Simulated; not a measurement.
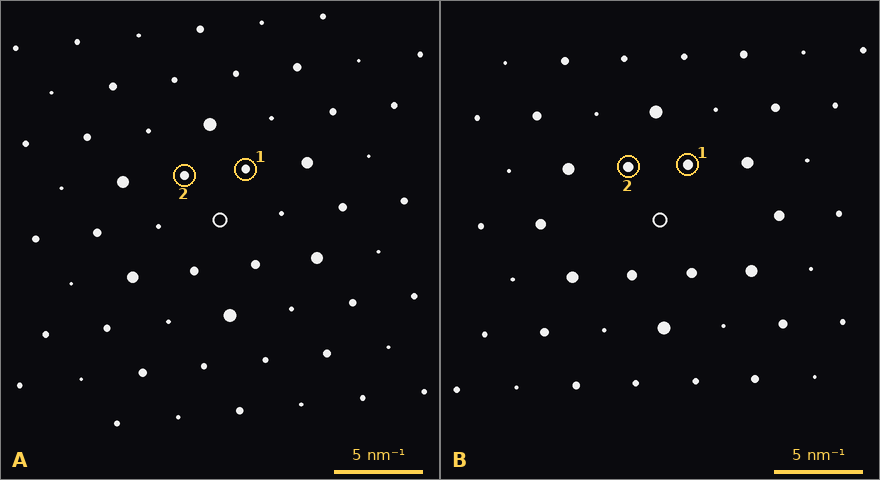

Kinematic electron diffraction patterns (200 kV, B = 0.5 Å², same scale) along [100] of the run's own cell, for the start and the end of one relaxation of MoS2 with DFT PBE, scalar-relativistic, plane waves, PAW. k mesh 8×8×10. The start is a generated model structure, and the relaxation ends in the nearest stationary point of its symmetry, not necessarily the ground state. Spot 1 is 0 -1 -1 and spot 2 is 0 1 -1 in both.

Start structure:

```yaml
crystal:
  lattice:
    - [5.67136, 0.00000, 0.00000]
    - [0.00000, 5.67136, 0.00000]
    - [0.00000, 0.00000, 3.65293]
  atoms:
    - { symbol: Mo, position: [0.00000, 0.00000, 0.00000] }
    - { symbol: Mo, position: [0.50000, 0.50000, 0.50000] }
    - { symbol: S, position: [0.30600, 0.30600, 0.00000] }
    - { symbol: S, position: [0.19400, 0.80600, 0.50000] }
    - { symbol: S, position: [0.69400, 0.69400, 0.00000] }
    - { symbol: S, position: [0.80600, 0.19400, 0.50000] }
```

Question: Which pattern belongs to the start structure, and which to the relaxed one?

Answer: A is the start: its cell gives d(1) = 3.071 Å, d(2) = 3.071 Å and an angle of 65.6°. B is the relaxed structure, with d(1) = 2.834 Å (-7.7 %), d(2) = 2.834 Å (-7.7 %) and 57.7°.

Question: Name reflections whose intensity changes strongly on relaxation.

Answer: 0 4 0 goes from 18 to 49 % of the strongest spot; 0 4 -2 goes from 8.9 to 20 % of the strongest spot; 0 6 0 goes from 8.2 to 4.3 % of the strongest spot.

Question: Summarise the relaxation behind the change.

Answer: The volume changed by -5.1 % to 18.59 Å³ an atom; with the mean shift removed, the atoms moved by up to 0.16 Å relative to the cell; the space group stayed P4_2/mnm (No. 136); the free energy fell by 110 meV an atom. Relaxed cell: a = 5.870 Å, b = 5.870 Å, c = 3.236 Å, α = 90.00°, β = 90.00°, γ = 90.00°.

Cost: the PBE cell relaxation behind this (6 atoms in its input) took 6.7 min of wall time on one thread of Arm Neoverse V1, with a peak memory of 0.74 GiB. Launch command: `dft run input.yaml --threads 1 --pin off --max-ram 2560MiB --backend cpu --events-out ev --progress --plain --runs-dir out`. The host was shared with other jobs. The program was a development build.
